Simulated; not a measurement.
YbInAu

The calculation's input:

```
crystal:
  lattice:
    - [7.616270209, 0.0, 0.0]
    - [-3.8081351045, 6.595883483, 0.0]
    - [0.0, 0.0, 4.039456688]
  atoms:
    - { symbol: Yb, position: [0.5941261036, 0.0, 0.5] }
    - { symbol: Yb, position: [0.0, 0.5941261036, 0.5] }
    - { symbol: Yb, position: [0.4058738964, 0.4058738964, 0.5] }
    - { symbol: Au, position: [0.3333333333, 0.6666666667, 0.0] }
    - { symbol: Au, position: [0.6666666667, 0.3333333333, 0.0] }
    - { symbol: Au, position: [0.0, 0.0, 0.5] }
    - { symbol: In, position: [0.2581877843, 0.0, 0.0] }
    - { symbol: In, position: [0.0, 0.2581877843, 0.0] }
    - { symbol: In, position: [0.7418122157, 0.7418122157, 0.0] }
basis:
  ecutwfc: 420
kpoints:
  mp_grid: { grid: [6, 6, 8] }
hamiltonian:
  xc: pbesol
scf:
  occupations: { method: gaussian, width: 0.05 }
output:
  forces: true
  stress: true
  eigenvalues: true
  write_density: true
  write_potential: true
  elf: true
  volumetric_format: npy
relax:
  adjacent_minimum: "off"
  f_tol: 0.005
  max_steps: 80
  cell: { stress_tol: 0.05 }
```

Launched as:

```sh
dft run input.yaml --threads 8 --pin off --max-ram 14336MiB --backend cpu --events-out ev --progress --plain --runs-dir out
```

Below, planes, directions and counts refer to the conventional cell (a = 7.75 Å, b = 7.75 Å, c = 3.86 Å, α = 90.00°, β = 90.00°, γ = 120.00°).

The fields are those of the relaxed geometry.

Space group P-62m; a generated structure, not necessarily the stable one; computed without spin polarisation; no Hubbard U on the f states and no spin–orbit coupling.

The calculation used an electronic-structure code, DFT PBEsol, scalar-relativistic, plane waves, PAW.

What will maps of the valence pseudo-density and electron localisation function show?

Answer. In–Au (2.81 Å): ρ is about 0.31 e/Å³ halfway; the ELF is about 0.30 at the midpoint.
Yb–In (3.21 Å): the density is about 0.13 e/Å³ at the midpoint; the ELF is about 0.20 at the midpoint and 0.10 at its lowest between the atoms (no shared electron pair shows on this line).
Yb–Au (3.13 Å): ρ is about 0.19 e/Å³ halfway; the ELF is about 0.25 at the midpoint: no localised pair shows between them.

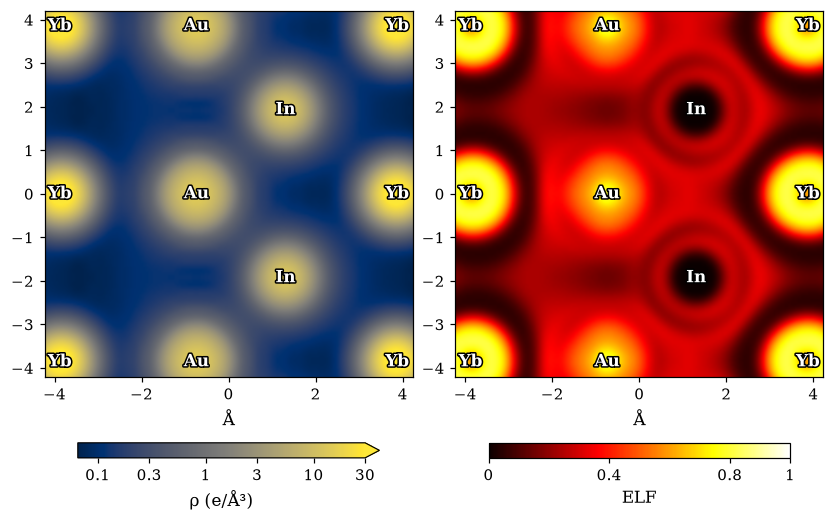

Computed valence pseudo-density and electron localisation function on the (010) plane of the conventional cell, in this order. 

Core electrons are frozen (PAW), and the valence fields are smoothed inside the atomic spheres.

Timing: the PBEsol cell relaxation behind this (9 atoms in its input) took 3.3 min of wall time on 8 threads of Arm Neoverse V1, with a peak memory of 1.4 GiB. The host was shared, so the time is rough. The program was a development build.
